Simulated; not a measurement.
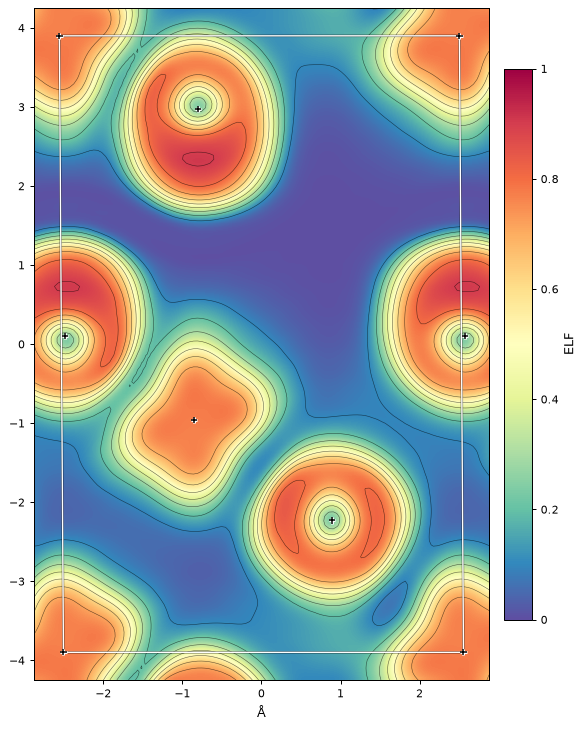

The electron localisation function on a plane through atoms (crosses mark nuclei in the plane).

The calculation used DFT, PBEsol, plane waves, PAW.

Candidates:
A. Rh$_{2}$O$_{3}$, a = 2.93 Å, b = 5.06 Å, c = 7.80 Å, α = 90.38°, β = 90.18°, γ = 90.00°. Space group P-1; started from the A-type La2O3 prototype, which need not be the ambient phase; changed on purpose from its base cell (shaken); computed without spin polarisation.
B. MgS, a = 4.29 Å, b = 4.29 Å, c = 5.26 Å, α = 90.00°, β = 90.00°, γ = 120.00°. Space group P6₃/mmc; started from the h-MgO (five-fold) prototype, which need not be the ambient phase.

Question: Which candidate gave the map?

Answer: Candidate A: Rh$_{2}$O$_{3}$ on the (100) plane of the conventional cell, which holds Rh and O. Rh–O (1.95 Å): the ELF peaks at about 0.80 in the valence shell of O, 0.6 Å from its nucleus, and is about 0.20 at the midpoint. Rh–O (2.15 Å): the ELF peaks at about 0.85 in the valence shell of O, 0.6 Å from its nucleus, and is about 0.15 at the midpoint.

Of two timed runs behind this (PBEsol relaxation; inputs of 4 to 10 atoms), the shorter needed 12 s of wall time and the longer 12 min, on 2 threads of Intel Xeon at 2.5 GHz (Skylake/Cascade Lake). The hosts were shared with other jobs. The program was a development build.
